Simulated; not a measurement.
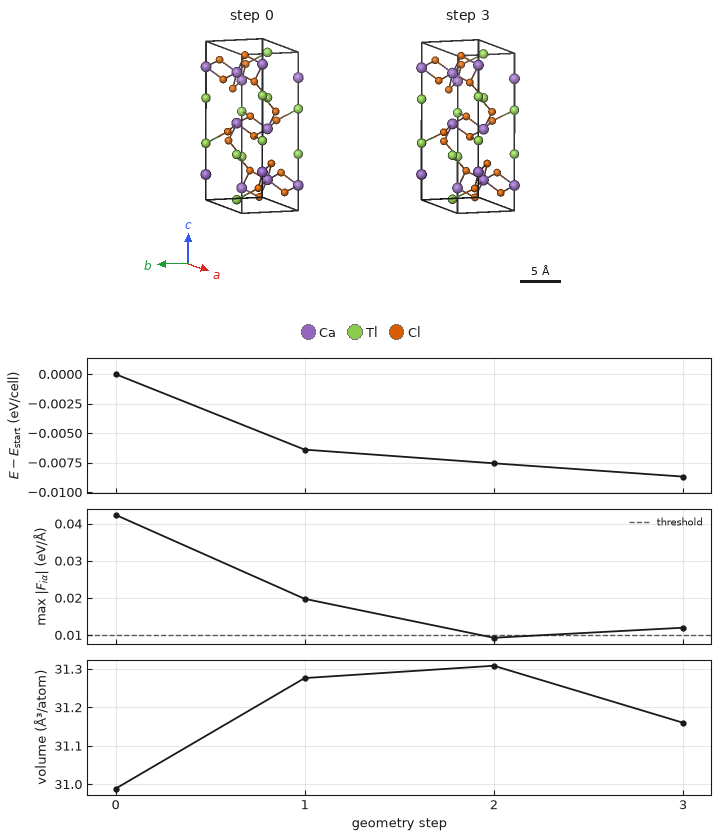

First and last geometry of a relaxation of crystalline CaTlCl$_{3}$ (built on the CoNiO3-2 type type), with the history of the run. Style: ball-and-stick. Shown: the conventional cell (3 times the calculation's cell), from a free direction. Lengths and directions refer to the drawn axes.

All numbers below come from DFT, r2SCAN+rVV10, plane waves, PAW. Settings: plane-wave cutoff 500 eV; k-point mesh 4 × 4 × 4; occupations fermi dirac; smearing width 0.03 eV; no spin polarisation; cell and atoms relaxed; force threshold 0.01 eV/Å; at most 120 steps.

**What do the curves and the structures tell?**

The run was cut off at its time limit before it had confirmed the relaxation, so the last structure need not be the relaxed one. The energy falls by 8.7 meV per cell of the calculation in 3 geometry steps. The largest force component goes from 0.042 to 0.012 eV/Å. The pressure goes from 0.36 to 0.02 GPa. The largest moves relative to the cell, 0.064 Å, are those of Tl atoms. By element the largest moves are Tl 0.064 Å, Cl 0.055 Å, Ca 0.017 Å. The drawn cell changes as follows: a 7.183 → 7.221 Å (+0.5 %), b 7.170 → 7.217 Å (+0.6 %), c 20.848 → 20.713 Å (−0.6 %); the volume changes by +0.6 %. Near-neighbour distances that change, for instance: Ca–Cl 2.738 → 2.752 Å, Ca–Cl 2.712 → 2.720 Å. The space group (tolerance 0.01 Å) goes from P-1 (No. 2) to R-3 (No. 148).

```csv
step,"E − E(0), meV/atom","largest force component, eV/Å","pressure, GPa","volume, Å³/atom"
0,0.00,0.0424,0.36,30.988
1,-0.64,0.0198,-0.03,31.276
2,-0.76,0.0093,-0.04,31.308
3,-0.87,0.0120,0.02,31.160
```

Cost: the r2SCAN+rVV10 relaxation behind this (10 atoms in its input) was stopped at its time limit after 7.6 min of wall time on 4 threads of AMD EPYC (Zen 3), with a peak memory of 1.9 GiB. The command was `dft run input.yaml --threads 4 --pin off --max-ram 4608MiB --backend cpu --events-out ev --progress --plain --runs-dir out`. The host was shared, so the time is rough. The program was a development build.
